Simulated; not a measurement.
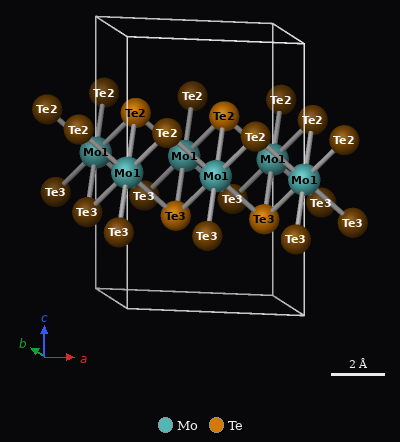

**Figure 1.** The input geometry of run A (ball-and-stick view of the 2 × 1 repeat of the cell, with the vacuum cut short, seen slightly off an axis; neighbours outside the cell are drawn fainter; atoms are numbered from 1 in the order of the input). Near neighbours in the crystal (not all of them lie inside the picture): Mo has 6 Te at 2.74 Å; Te has 3 Mo at 2.74 Å.

**MoTe2: a changed input and its effect**

System: MoTe2 (slab, 3 atoms in the cell).
Method of run A: DFT, PBE, dispersion d3bj, plane waves, PAW, no spin polarisation.

Text and figures count atoms from 1; the logs count them from 0 in places.

**Input file, run A**
```yaml
crystal:
  lattice:
    - [3.444877959, 0.0, 0.0]
    - [-1.7224389795, 2.9833518255, 0.0]
    - [0.0, 0.0, 32.0]
  atoms:
    - { symbol: Mo, position: [0.0, 0.0, 0.5] }
    - { symbol: Te, position: [0.3333333333, 0.6666666667, 0.5586699583] }
    - { symbol: Te, position: [0.6666666667, 0.3333333333, 0.4413300417] }
  periodic: [true, true, false]
basis:
  ecutwfc: 420
kpoints:
  mp_grid: { grid: [12, 12, 1] }
hamiltonian:
  xc: pbe
  dispersion: d3bj
scf:
  occupations: { method: gaussian, width: 0.1 }
  initial_density: { chi_scale: 0.0 }
output:
  forces: true
  eigenvalues: true
  stress: true
efield:
  axis: 3
  amplitude: 0.35
```

Command:
```bash
dft run input.yaml --threads 1 --pin off --max-ram 2560MiB --backend cpu --events-out ev --progress --plain --runs-dir out
```

Hardware: 1 thread of Intel Xeon @ 2.70GHz, 189 GiB of memory available, shared host.

**Output, shortened to warnings, some set-up lines, iterations and results (run A)**
```
Basis set: ecut = 420 eV, 6371 PW (Γ), exchange–correlation on 48×48×432 points (8 copies of the dense FFT grid, shifted against one another)
Symmetry: 6 space group operations
k-points: 19 of 144 (time reversal used)
Initial density: superposition of atomic densities (chi_scale 0, normalization cell)
[...]
SCF iter   1: F=—  HF=-18918.310891 eV  |F-HF|=—  |Δ(HF+E_count)|=         —  Δρ=2.27e-2  dr2=5.21e0  ethr=3.10e-3  p=0.000 e·Å  V_vac-E_F(+/−)=7.87/1.82 eV  ⟨swp⟩=16.2  …
SCF iter   2: F=—  HF=-18918.189082 eV  |F-HF|=—  |Δ(HF+E_count)|=   1.22e-1  Δρ=1.98e-2  dr2=5.87e0  ethr=3.10e-3  p=0.226 e·Å  V_vac-E_F(+/−)=4.54/2.46 eV  ⟨swp⟩=5.1  …
SCF iter   3: F=—  HF=-18917.457905 eV  |F-HF|=—  |Δ(HF+E_count)|=   7.31e-1  Δρ=2.88e-3  dr2=1.52e-1  ethr=3.10e-3  p=0.111 e·Å  V_vac-E_F(+/−)=6.23/2.14 eV  ⟨swp⟩=4.7  …
SCF iter   4: F=—  HF=-18917.449481 eV  |F-HF|=—  |Δ(HF+E_count)|=   8.42e-3  Δρ=1.19e-3  dr2=6.24e-3  ethr=3.31e-4  p=0.128 e·Å  V_vac-E_F(+/−)=6.00/2.20 eV  ⟨swp⟩=2.9  …
SCF iter   5: F=—  HF=-18917.447855 eV  |F-HF|=—  |Δ(HF+E_count)|=   1.63e-3  Δρ=2.84e-4  dr2=1.99e-4  ethr=1.36e-5  p=0.129 e·Å  V_vac-E_F(+/−)=5.96/2.18 eV  ⟨swp⟩=3.5  …
SCF iter   6: F=—  HF=-18917.447938 eV  |F-HF|=—  |Δ(HF+E_count)|=   8.33e-5  Δρ=8.50e-5  dr2=2.35e-5  ethr=4.32e-7  p=0.130 e·Å  V_vac-E_F(+/−)=5.95/2.18 eV  ⟨swp⟩=3.3  …
SCF iter   7: F=—  HF=-18917.447963 eV  |F-HF|=—  |Δ(HF+E_count)|=   2.50e-5  Δρ=3.41e-5  dr2=4.86e-6  ethr=5.12e-8  p=0.130 e·Å  V_vac-E_F(+/−)=5.95/2.18 eV  ⟨swp⟩=3.2  …
SCF iter   8: F=—  HF=-18917.447965 eV  |F-HF|=—  |Δ(HF+E_count)|=   1.80e-6  Δρ=7.46e-6  dr2=1.00e-7  ethr=1.06e-8  p=0.130 e·Å  V_vac-E_F(+/−)=5.95/2.18 eV  ⟨swp⟩=3.7  …
SCF iter   9: F=-18917.447965 eV  HF=-18917.447965 eV  |F-HF|=4.18e-8  |Δ(HF+E_count)|=   4.44e-7  Δρ=1.98e-6  dr2=8.86e-9  ethr=2.17e-10  p=0.130 e·Å  …
SCF 1 converged in 9 iterations: F = -18917.447965 eV  dr2 = 8.86e-9
SCF converged after 9 iterations
Free energy (F): -18917.447965 eV
Harris-Foulkes:  -18917.447965 eV  (|F-HF|=4.18e-8)
Internal energy: -18917.442737 eV  (E = F + TS)
E sigma→0 (E₀):  -18917.445351 eV
Entropy (-TS):   -0.005228 eV (-1.743 meV/atom)
Fermi energy:    -4.189017 eV
Dipole field:    D = 0.071374 V/Å  (p = 0.129721 e·Å, saw-weighted)
Work function:   not extracted (applied field tilts the vacuum); planar V_es + V_field profile in the machine report
Levels:          The Fermi level and band energies are counted from a zero that moves with the ramp; work functions are not
--- Per-component energies (eV) ---
  E_band       = -1361.502450
  E_kinetic    = 804.210086
  E_local      = -116838.497891  (includes V_loc(G=0)·N_el)
  E_nonlocal   = -476.292187
  E_hartree    = 58246.110168
  E_xc         = -432.482141
  E_vxc        = -437.888639  (∫ρ·V_xc dr)
  E_paw        = -12526.992745  (= ΣΔE_a)
  E_vpaw       = -905.214192  (= ΣTr[D̂ρ^β])
  E_aug_tail   = -0.000299  (compensation charges beyond the density's cutoff)
  E_efield     = -0.045402  (sawtooth field / dipole correction)
  E_vefield    = -0.045402  (∫n·V_field dr)
  E_ewald      = 52307.775633
  E_disp       = -1.227959  (pairwise vdW)
  E_smearing   = -0.005228  (= −TS)
  E_closure    = -0.000000  (closes the sum)
  Σ components = -18917.447965   (vs F -18917.447965, Δ=0.00e0)
--- Forces (eV/Å), atoms counted from 1 ---
  atom   1  Mo     0.00000000    -0.00000000    -0.01649152
  atom   2  Te     0.00000000     0.00000000     0.01368770
  atom   3  Te     0.00000000    -0.00000000     0.00282044
  max |Σ_I F_I| component: 1.66e-5 eV/Å
--- 2D stress c σ (N/m, compression-positive) ---
        0.020872       0.000000       0.000000
        0.000000       0.020872       0.000000
        0.000000       0.000000       0.000000
  P = ½ c Tr σ = 0.0209 N/m
```

The input of run B differs as follows (lines with − go, lines with + come):
```diff
-    - { symbol: Mo, position: [0.0, 0.0, 0.5] }
-    - { symbol: Te, position: [0.3333333333, 0.6666666667, 0.5586699583] }
-    - { symbol: Te, position: [0.6666666667, 0.3333333333, 0.4413300417] }
+    - { symbol: Mo, position: [0.0, 0.0, 0.5], spin: 2.0 }
+    - { symbol: Te, position: [0.3333333333, 0.6666666667, 0.5586699583], spin: 3.0 }
+    - { symbol: Te, position: [0.6666666667, 0.3333333333, 0.4413300417], spin: 3.0 }
-  initial_density: { chi_scale: 0.0 }
-efield:
-  axis: 3
-  amplitude: 0.35
+magnetization:
+  spin_polarized: true
```

Predict how the results change.

The total energies belong to different models, so their difference says nothing on which is more stable or more accurate. With spin allowed, the absolute moment of the cell comes to 0.00 μB. The SCF takes 11 iterations against 9. The two runs start from different initial densities, which also moves the count.

**Output, shortened to warnings, some set-up lines, iterations and results (run B)**
```
Warning: where an SCF of this run starts from atoms to list the orders of its open shells, Te (sites 1, 2, from 0) starts with 2.00 μB on its 5p shell, in the place of the 3.00 μB that the deck gives it: its open shells can hold no more by Hund's first rule. To start from spheres of the given moment, type scf.initial_density.shell_occupations: []
WARN: the starting moments were not kept: the SCF closed with an absolute magnetisation of 3.3e-6 μB, where they sum to 8 μB in size (3 sites). That is at most 0.1 of that sum. Measured as dr2_m measures the in/out step, that magnetisation stands 1.5e-12 eV from none, at or under the dr2_threshold of 1.0e-7 eV: it is no larger than a step whose dr2_m would equal this threshold. The system may …
Basis set: ecut = 420 eV, 6371 PW (Γ), exchange–correlation on 48×48×432 points (8 copies of the dense FFT grid, shifted against one another)
Symmetry: 12 space group operations
k-points: 19 of 144
Initial density: superposition of atomic densities (neutral atoms: chi_scale 0, normalization atom)
[...]
SCF iter   1: F=—  HF=-18917.878904 eV  |F-HF|=—  |Δ(HF+E_count)|=         —  Δρ=2.75e-2 (↑2.75e-2 ↓2.18e-2)  dr2=1.85e0  dr2_m=1.59e0  M=0.349 μB ∫|m|=0.404 μB  β_m=0.30  …
SCF iter   2: F=—  HF=-18917.435274 eV  |F-HF|=—  |Δ(HF+E_count)|=   4.44e-1  Δρ=1.89e-2 (↑1.89e-2 ↓1.56e-2)  dr2=6.14e-1  dr2_m=8.04e-1  M=0.271 μB ∫|m|=0.321 μB  β_m=0.58  …
SCF iter   3: F=—  HF=-18917.422200 eV  |F-HF|=—  |Δ(HF+E_count)|=   1.31e-2  Δρ=3.27e-3 (↑2.82e-3 ↓3.27e-3)  dr2=2.99e-2  dr2_m=1.93e-2  M=0.054 μB ∫|m|=0.067 μB  β_m=0.73  …
SCF iter   4: F=—  HF=-18917.428144 eV  |F-HF|=—  |Δ(HF+E_count)|=   5.94e-3  Δρ=1.83e-3 (↑1.83e-3 ↓1.50e-3)  dr2=9.32e-2  dr2_m=4.30e-4  M=0.011 μB ∫|m|=0.017 μB  β_m=0.73  …
SCF iter   5: F=—  HF=-18917.425682 eV  |F-HF|=—  |Δ(HF+E_count)|=   2.46e-3  Δρ=3.99e-4 (↑3.99e-4 ↓3.17e-4)  dr2=2.15e-3  dr2_m=7.72e-5  M=0.005 μB ∫|m|=0.011 μB  β_m=0.76  …
SCF iter   6: F=—  HF=-18917.425258 eV  |F-HF|=—  |Δ(HF+E_count)|=   4.24e-4  Δρ=1.46e-4 (↑1.46e-4 ↓1.36e-4)  dr2=2.37e-4  dr2_m=2.59e-5  M=0.003 μB ∫|m|=0.006 μB  β_m=0.77  …
SCF iter   7: F=—  HF=-18917.425276 eV  |F-HF|=—  |Δ(HF+E_count)|=   1.77e-5  Δρ=3.41e-5 (↑3.41e-5 ↓3.39e-5)  dr2=4.57e-6  dr2_m=2.26e-6  M=0.001 μB ∫|m|=0.002 μB  β_m=0.84  …
SCF iter   8: F=—  HF=-18917.425279 eV  |F-HF|=—  |Δ(HF+E_count)|=   2.61e-6  Δρ=9.04e-6 (↑6.39e-6 ↓9.04e-6)  dr2=4.65e-7  dr2_m=1.31e-7  M=0.000 μB ∫|m|=0.000 μB  β_m=0.90  …
SCF iter   9: F=—  HF=-18917.425279 eV  |F-HF|=—  |Δ(HF+E_count)|=   2.41e-7  Δρ=1.84e-6 (↑1.70e-6 ↓1.84e-6)  dr2=2.26e-8  dr2_m=7.33e-9  M=0.000 μB ∫|m|=0.000 μB  β_m=0.95  …
SCF iter  10: F=—  HF=-18917.425279 eV  |F-HF|=—  |Δ(HF+E_count)|=   6.08e-9  Δρ=4.76e-7 (↑4.76e-7 ↓3.87e-7)  dr2=4.96e-9  dr2_m=7.92e-11  M=0.000 μB ∫|m|=0.000 μB  β_m=0.86  …
SCF iter  11: F=-18917.425279 eV  HF=-18917.425279 eV  |F-HF|=2.46e-9  |Δ(HF+E_count)|=  3.57e-10  Δρ=2.65e-7 (↑2.65e-7 ↓2.30e-7)  dr2=2.59e-9  dr2_m=6.49e-12  M=-0.000 μB …
SCF 1 converged in 11 iterations: F = -18917.425279 eV  dr2 = 2.59e-9
WARN: the starting moments were not kept: the SCF closed with an absolute magnetisation of 3.3e-6 μB, where they sum to 8 μB in size (3 sites). That is at most 0.1 of that sum. Measured as dr2_m measures the in/out step, that magnetisation stands 1.5e-12 eV from none, at or under the dr2_threshold …
SCF converged after 11 iterations
Magnetization: -0.0000 μB (23.0000 up, 23.0000 down)
Absolute magnetization: 0.0000 μB (∫|ρ↑−ρ↓|, with the PAW one-centre terms)
Spin contamination: 0.0000 ħ² per cell (⟨S²⟩ above its minimum at these occupations)
Per-site moments (μB) at R_I (Å): [(8.968067196951487e-7, 1.1282085391123862), (-2.922716809275922e-7, 1.1282085391123862), (-2.9227168091405233e-7, 1.1282085391123862)]
Free energy (F): -18917.425279 eV
Harris-Foulkes:  -18917.425279 eV  (|F-HF|=2.46e-9)
Internal energy: -18917.420052 eV  (E = F + TS)
E sigma→0 (E₀):  -18917.422666 eV
Entropy (-TS):   -0.005227 eV (-1.742 meV/atom)
Fermi energy:    -4.177485 eV
--- Per-component energies (eV) ---
  E_band       = -1360.978315
  E_kinetic    = 804.216740
  E_local      = -116839.025625  (includes V_loc(G=0)·N_el)
  E_nonlocal   = -476.291370
  E_hartree    = 58246.612869
  E_xc         = -432.486415
  E_vxc        = -437.894350  (∫ρ·V_xc dr)
  E_paw        = -12526.993626  (= ΣΔE_a)
[...]
```

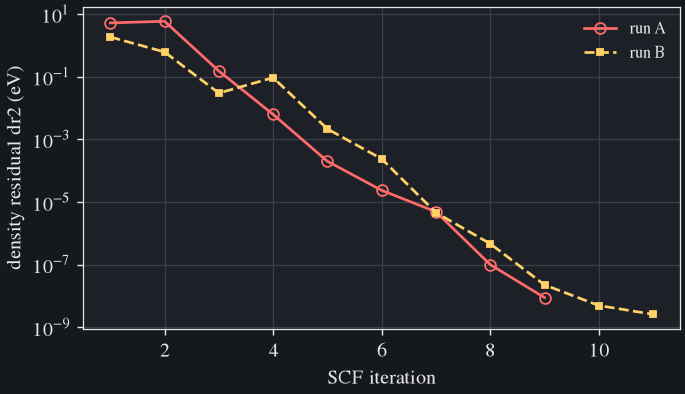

**Figure 2.** Convergence of the two runs: density residual dr2 against the SCF iteration. Run A takes 9 iterations in all, and run B takes 11.

**The two runs side by side**

```tsv
quantity	run A	run B
outcome	converged	converged
free energy per atom (eV)	−6305.8160	−6305.8084
energy per atom, smearing taken to zero (eV)	−6305.8151	−6305.8076
gap on the mesh (eV)	0.00	0.00
largest force (eV/Å)	0.016	0.002
SCF iterations	9	11
irreducible k-points	19	19
plane waves at Γ	6371	6371
net moment of the cell (μB)	–	0.00
absolute moment of the cell (μB)	–	0.00
wall time (shared host)	23 s	31 s
```

For run B: Warnings: starting moments were lost or changed.
